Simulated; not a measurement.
# Run report: CdSe, Wannier-function calculation (part 1 of 2)

- system: CdSe (P6₃/mmc, 4 atoms in the cell)
- method: maximally localised Wannier functions of r2SCAN bands, plane waves, PAW, no spin polarisation

The structure was built on a prototype by a generator. The geometry comes from this level: r2SCAN. It belongs to a series of runs on one base structure; here: anion s p. Figures and captions count atoms from 1; the log counts them from 0 in places.

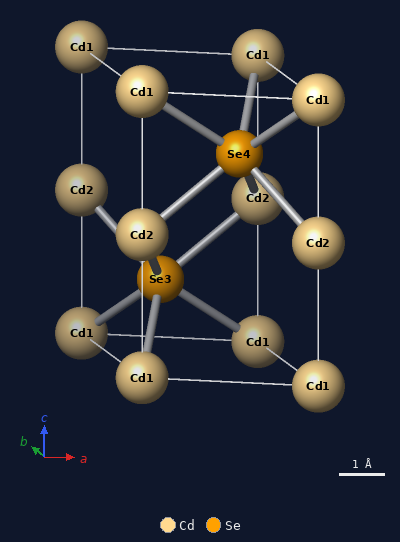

**Figure 1.** The input geometry (ball-and-stick view of the cell of the calculation, seen slightly off an axis; atoms are numbered from 1 in the order of the input). An atom can appear more than once, as a periodic image.

Results in brief

```csv
quantity,value
outcome,converged
space group (tolerance 0.01 Å),P6₃/mmc (194)
electrons treated,72
free energy,−27495.1201 eV
total spread of the Wannier functions,20.034 Å²
Fermi energy,10.376 eV
band gap,0.55 eV
hardware,"4 threads of Arm Neoverse V1, 24 GiB of memory available, shared host"
wall time,11 s (CPU time 43 s)
peak memory,0.69 GiB
```

Notes

The program warns: the eigensolver left some states unconverged.

The input
```yaml
crystal:
  lattice:
    - [4.0193504367, 0.0, 0.0]
    - [-2.0096752184, 3.4808595849, 0.0]
    - [0.0, 0.0, 6.6587297966]
  atoms:
    - { symbol: Cd, position: [0.0, 0.0, 0.0] }
    - { symbol: Cd, position: [0.0, 0.0, 0.5] }
    - { symbol: Se, position: [0.3333333333, 0.6666666667, 0.25] }
    - { symbol: Se, position: [0.6666666667, 0.3333333333, 0.75] }
kpoints:
  mp_grid: { grid: [6, 6, 4] }
  band_path:
    path:
      - [[0.0, 0.0, 0.0], [0.5, 2.877649855699e-17, 1.993382475359e-34], [0.3333333333333, 0.3333333333333, 1.328921650229e-34], [0.0, 0.0, 0.0], [4.300906169542e-51, -3.249549155637e-51, 0.5], [0.5, 2.877649855699e-17, 0.5], [0.3333333333333, 0.3333333333333, 0.5], [4.300906169542e-51, -3.249549155637e-51, 0.5]]
      - [[0.5, 2.877649855699e-17, 0.5], [0.5, 2.877649855699e-17, 1.993382475359e-34]]
      - [[0.3333333333333, 0.3333333333333, 0.5], [0.3333333333333, 0.3333333333333, 1.328921650229e-34]]
    npoints: 10
hamiltonian:
  xc: r2scan
scf:
  occupations: { method: fermi_dirac, width: 0.02 }
  n_extra_bands: 6
output:
  forces: false
  stress: false
  eigenvalues: true
  wannier:
    kmesh: [6, 6, 4]
    projections: [{ species: Se, l: s, shell: 4 }, { species: Se, l: p, shell: 4 }]
    minimise: true
    write_hr: true
    conv_tol: 1.0e-08
    max_iter: 3000
  write_density: true
  write_potential: true
  elf: true
  volumetric_format: npy
```

File wannier.win
```
! dft wannier90 interface
! projections by site (counted from 0) and shell: 2 4S, 3 4S, 2 4P, 3 4P
! states of the run's bands (counted from 1): 19-20, 31-36
! their least projectability: 0.7380
num_bands = 8
num_wann  = 8
num_iter  = 2000
conv_tol = 1e-8
conv_window = 5
guiding_centres = true
write_hr = true

begin unit_cell_cart
Ang
        4.019350436703304   2.8867600965244243e-11                      0.0
       -2.009675218376652        3.480859584882705                      0.0
                      0.0                      0.0             6.6587297966
end unit_cell_cart

begin atoms_frac
Cd                       0.0                      0.0                      0.0
Cd                       0.0                      0.0                      0.5
Se        0.3333333333333333       0.6666666666666666                     0.25
Se        0.6666666666666666       0.3333333333333333                     0.75
end atoms_frac

mp_grid = 6 6 4
```

Run as:
```bash
dft run input.yaml --threads 4 --pin off --max-ram 3686MiB --backend cpu --events-out ev --progress --plain --runs-dir out
```

The program's output
```
scf.n_extra_bands = 6 over 36 filled bands (N_el = 72.0): the run solves 42 bands
Engine: dft, aarch64-unknown-linux-gnu
Pseudopotentials: kind: paw
Pseudopotential: Cd, paw, valence charge 20, recommended cutoff 500 eV (meta_gga), Cd.paw
Pseudopotential: Se, paw, valence charge 16, recommended cutoff 500 eV (meta_gga), Se.paw
Functional definition: r2SCAN
  parameter k0 = 0.174
  parameter k1 = 0.065
  parameter a1 = 4.9479
  exchange = r2scan_x(k0 = k0, k1 = k1, a1 = a1)
  correlation = r2scan_c
Crystal: 4 atoms, lattice volume = 93.161 Å³
Basis set: ecut = 500 eV, 2359 PW (Γ), exchange–correlation on 120×120×200 points (64 copies of the dense FFT grid, shifted against one another)
Bands: 42, of which v1, the nominal top of the filled ones, is band 36 counted from 1 (35 counted from 0)
Symmetry: 24 space group operations
Space group: P63/mmc (ITA 194), of the structure as read, at distance tolerance 4.5e-5 Å
k-points: 21 of 144
Non-local potential: Cd, projectors of the file, l = 0: 3, l = 1: 2, l = 2: 2, l = 3: 1
Non-local potential: Se, projectors of the file, l = 0: 2, l = 1: 2, l = 2: 3, l = 3: 1
PAW form: soft (Blöchl's): semilocal exchange-correlation on the pseudo side does not see the compensation charge
PAW frozen core: Cd, regenerated for the run's functional (the file was generated under x = pbe(κ = 0.804, μ = 0.2195149727645171), c = pbe(β = 0.06672455060314922))
PAW frozen core: Se, regenerated for the run's functional (the file was generated under x = pbe(κ = 0.804, μ = 0.2195149727645171), c = pbe(β = 0.06672455060314922))
PAW one-centre angular grid: Cd, 590 points (default); XC on 160 Gauss nodes
PAW one-centre angular grid: Se, 590 points (default); XC on 160 Gauss nodes
Initial density: superposition of atomic densities (neutral atoms: chi_scale 0, normalization atom), corrected by the library's trained network
Initial wavefunctions: pseudopotential atomic-orbital guess
Functional: x = r2scan, c = r2scan; τ floored in thin density (d = 2e-4 eV/Å³)
SCF iter   1: F=—  HF=-27495.109091 eV  |F-HF|=—  |Δ(HF+E_count)|=         —  Δρ=7.85e-3  dr2=5.92e-2  dr2_τ=3.34e-2  ethr=1.77e-3  ⟨swp⟩=6.3  Hψ=3062  notcnv=0
preconditioner: auto → Resta (q_TF=auto, 2.614 Å⁻¹)  ε∞=4.6  [insulator: Δε(μ)=0.572 eV  Ē_g=12.225 eV  σ=0.020 eV  W_gap=1.00  n_scr=34 (ndim 8)  ℏωp=23.1 eV  f_vac=0.052  D(μ)=0.00/eV (n_scr^D=0)  ε∞_Penn≈4.6]
SCF iter   2: F=—  HF=-27495.118705 eV  |F-HF|=—  |Δ(HF+E_count)|=   9.61e-3  Δρ=4.42e-3  dr2=1.65e-2  dr2_τ=1.48e-3  ethr=8.22e-5  ⟨swp⟩=2.0  Hψ=1518  notcnv=0  defer=35
SCF iter   3: F=—  HF=-27495.119959 eV  |F-HF|=—  |Δ(HF+E_count)|=   1.25e-3  Δρ=1.30e-3  dr2=1.81e-3  dr2_τ=1.07e-4  ethr=2.29e-5  ⟨swp⟩=2.9  Hψ=1573  notcnv=0  defer=35
SCF iter   4: F=—  HF=-27495.120049 eV  |F-HF|=—  |Δ(HF+E_count)|=   8.93e-5  Δρ=3.65e-4  dr2=7.88e-5  dr2_τ=4.72e-6  ethr=2.51e-6  ⟨swp⟩=2.0  Hψ=1526  notcnv=0  defer=35
SCF iter   5: F=—  HF=-27495.120120 eV  |F-HF|=—  |Δ(HF+E_count)|=   7.12e-5  Δρ=6.04e-5  dr2=4.99e-6  dr2_τ=1.54e-7  ethr=1.09e-7  ⟨swp⟩=2.0  Hψ=1223  notcnv=0  defer=35
SCF iter   6: F=—  HF=-27495.120121 eV  |F-HF|=—  |Δ(HF+E_count)|=   1.57e-6  Δρ=2.58e-5  dr2=5.08e-7  dr2_τ=1.96e-8  ethr=6.93e-9  ⟨swp⟩=2.0  Hψ=1395  notcnv=0  defer=35
SCF iter   7: F=-27495.120121 eV  HF=-27495.120121 eV  |F-HF|=7.22e-9  |Δ(HF+E_count)|=   1.02e-7  Δρ=6.92e-6  dr2=3.94e-8  dr2_τ=1.36e-9  ethr=1.39e-10  ⟨swp⟩=7.7  Hψ=2776  notcnv=0
SCF 1 converged in 7 iterations: F = -27495.120121 eV  dr2 = 3.94e-8
  greatest PAW one-centre occupation: 1.002 electrons in one spin orbital (limit 2), on the Cd atom at site 1 (counted from 0), in its partial waves of l = 1
```

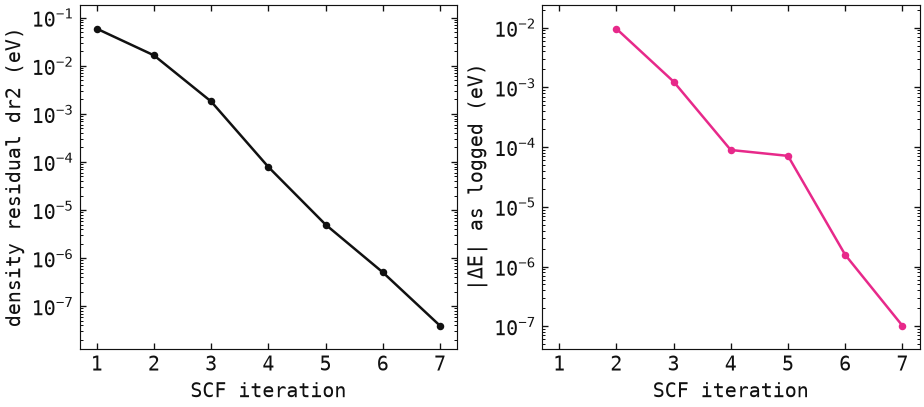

**Figure 2.** Convergence of the self-consistent field: density residual dr2 and size of the energy change against the SCF iteration. The residual falls at every step.

```
NSCF: frozen V_eff on 93 k-points
NSCF: frozen V_eff on 25 k-points
WARN: eigensolver did not converge (k=0): 1 band(s) unlocked after 20 sweeps at ethr=1.58e-12 eV (storage-precision floor; scheduled 1.00e-12 eV) (lowest unlocked band 41, counted from 0; max residual 2.42e-4 eV among the unlocked bands, 2.42e-4 eV over every band; other slots of this pass that fall short are told together in one closing line; warning suppressed until the next SCF loop or pass starts)
WARN: eigensolver did not converge in 5 slots of this pass, the one above among them; of largest residual over every band (k=0): 1 band(s) unlocked (lowest unlocked band 41, counted from 0; max residual 2.42e-4 eV among the unlocked bands, 2.42e-4 eV over every band); of lowest unlocked band (k=3): band 40
the Wannier pass solved 25 of the 144 points of its mesh, and has the states at the others by symmetry: states obtained by the crystal's operations at points that were solved too leave a residual of 4.57e-13 eV (read by the count's bands and the next), within 5.56e-6 eV
SCF converged after 7 iterations
Free energy (F): -27495.120121 eV
Harris-Foulkes:  -27495.120121 eV  (|F-HF|=7.22e-9)
Internal energy: -27495.120121 eV  (E = F + TS)
E sigma→0 (E₀):  -27495.120121 eV
Entropy (-TS):   -0.000000 eV (-0.000 meV/atom)
Fermi energy:    10.375557 eV
--- Per-component energies (eV) ---
  E_band       = -1665.715315
  E_kinetic    = 1249.237806
  E_local      = -11053.959147  (includes V_loc(G=0)·N_el)
  E_nonlocal   = -1119.924969
  E_hartree    = 5314.454352
  E_xc         = -533.470351
  E_vxc        = -702.458227  (∫ρ·V_xc dr)
  E_paw        = -12064.213710  (= ΣΔE_a)
  E_vpaw       = -711.824165  (= ΣTr[D̂ρ^β])
  E_aug_tail   = -0.000399  (compensation charges beyond the density's cutoff)
  E_vtau       = 44.292204  (kinetic-family band-sum trace: ∫τ·v_τ [+ j·A + Jᵃ·Aᵃ] dr)
  E_ewald      = -9282.584621
  E_core_change = -4.659082  (= ΣΔE_core)
  E_smearing   = -0.000000  (= −TS)
  E_closure    = 0.000000  (closes the sum)
  Σ components = -27495.120121   (vs F -27495.120121, Δ=0.00e0)
--- Band table (eV; the first three rows and the last of 21) ---
  k-point 0: bands = ["-94.7518", "-94.7515", "-54.9280", "-54.9200", "-54.9152", "-54.9152", "-54.9146", "-54.9146", "-37.3422", "-37.3422", "-37.3419", "-37.3419", "-37.3417", "-37.3416", "-37.3316", "-37.3316", "-37.3315", "-37.3315", "-3.3482", "-2.3990", "1.4715", "1.4908", "1.4908", "1.7760", "1.7760", "1.7874", "1.7874", "1.8243", "1.9677", "1.9677", "5.0519", "9.3402", "9.3895", "9.3895", "10.0520", "10.0520", "10.6278", "13.5216", "16.7638", "16.7638", "17.4969", "18.7654"]
  k-point 1: bands = ["-94.7518", "-94.7516", "-54.9268", "-54.9212", "-54.9151", "-54.9151", "-54.9147", "-54.9147", "-37.3421", "-37.3421", "-37.3419", "-37.3419", "-37.3417", "-37.3416", "-37.3316", "-37.3316", "-37.3316", "-37.3316", "-3.2321", "-2.5679", "1.5372", "1.5389", "1.5389", "1.7533", "1.7533", "1.7954", "1.7954", "1.7992", "1.9259", "1.9259", "5.4328", "8.0492", "9.4986", "9.4986", "9.9676", "9.9676", "11.8759", "13.5497", "16.8081", "16.8081", "17.0839", "17.8840"]
  k-point 2: bands = ["-94.7517", "-94.7517", "-54.9240", "-54.9240", "-54.9149", "-54.9149", "-54.9149", "-54.9149", "-37.3420", "-37.3420", "-37.3420", "-37.3420", "-37.3417", "-37.3417", "-37.3316", "-37.3316", "-37.3316", "-37.3316", "-2.9253", "-2.9253", "1.6528", "1.6528", "1.6528", "1.6528", "1.6855", "1.6855", "1.8499", "1.8499", "1.8499", "1.8499", "6.5107", "6.5107", "9.7455", "9.7455", "9.7455", "9.7455", "13.1496", "13.1496", "16.9783", "16.9783", "17.1107", "17.1107"]
  k-point 20: bands = ["-94.7516", "-94.7516", "-54.9239", "-54.9239", "-54.9154", "-54.9154", "-54.9153", "-54.9153", "-37.3421", "-37.3421", "-37.3421", "-37.3421", "-37.3415", "-37.3415", "-37.3314", "-37.3314", "-37.3314", "-37.3314", "-2.3926", "-2.3926", "1.5509", "1.5509", "1.8017", "1.8017", "1.8027", "1.8027", "1.8744", "1.8744", "2.2575", "2.2575", "5.7661", "5.7661", "6.6347", "6.6347", "9.7263", "9.7263", "13.5925", "13.5925", "14.5162", "14.5162", "17.9102", "17.9102"]
Wannier search: line search 1 of at most 3000: gauge-dependent spread (as the search counts it) 3.8972000 Å², largest recent change 4.0e-1 Å² and fall left 4.6e-3 Å² against conv_tol 1.0e-8 Å², 0 stops escaped
```
